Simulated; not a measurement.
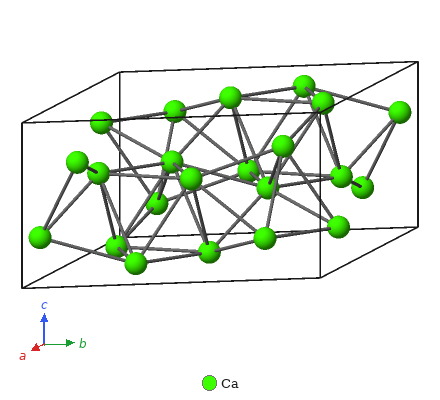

The structure; the drawing may span several cells.

Structure (in its standard cell), coordinates from a relaxation with DFT PBE, scalar-relativistic, plane waves, PAW; the starting structure was generated, so it need not be a known form of this composition:

Space group R-3c:H (No. 167). a = 11.726 Å, b = 11.726 Å, c = 6.478 Å, α = 90.00°, β = 90.00°, γ = 120.00°
```csv
atom,site,symmetry,x,y,z
Ca,18e,.2,0.1855,0.1855,0.2500
```

**What does the kinematic electron diffraction pattern along [210] look like at 120 kV (B = 0.3 Å²)?**

The spots form a rectangular net whose two shortest vectors correspond to d = 5.86 Å and 2.16 Å, 90.0° apart. They are 1 -2 0 (weak) and 0 0 3 (itself extinct). The pattern has symmetry 2mm. The lattice centring (R) removes all reflections that break −h + k + l = 3n; a glide plane extinguishes reflections such as 0 0 3, 0 0 9; reflections such as 1 -2 -6, 1 -2 6, 5 -10 -3 are allowed by the space group alone, but for these atoms absent or too weak to see.

Strongest reflections with d > 0.80 Å, one of each family (|F|² from tabulated Gaussian fits of the electron scattering factors, times a small damping for the curvature of the Ewald sphere):

```csv
hkl,d (Å),I (strongest = 100)
2 -4 0,2.932,100
2 -4 3,1.739,95
0 0 6,1.080,38
5 -10 0,1.173,32
1 -2 3,2.026,28
4 -8 3,1.213,27
```

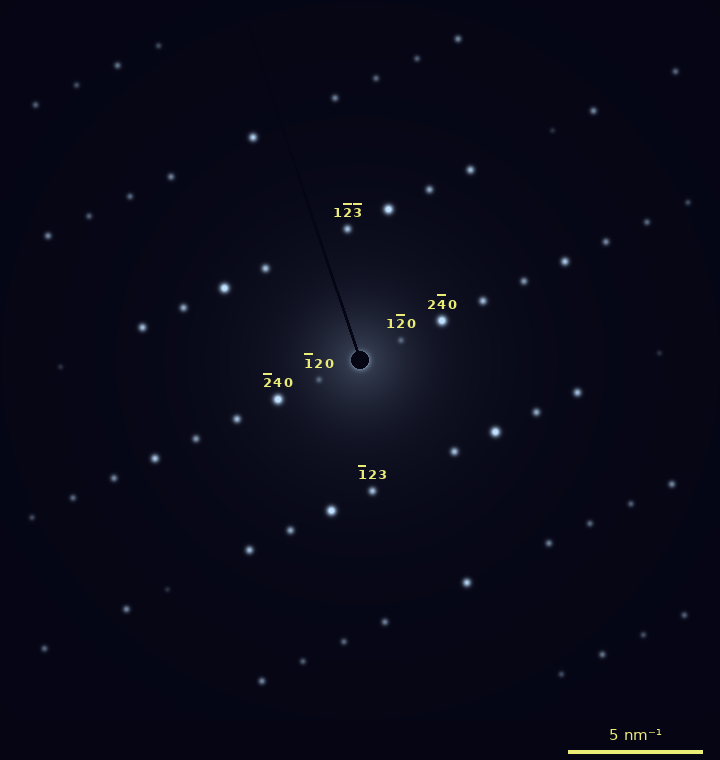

Calculated pattern, seen from the source side with [210] pointing towards the source.

Cost: the PBE cell relaxation behind this (6 atoms in its input) needed 3.3 min of wall time on one thread (processor not recorded). The program was a development build.
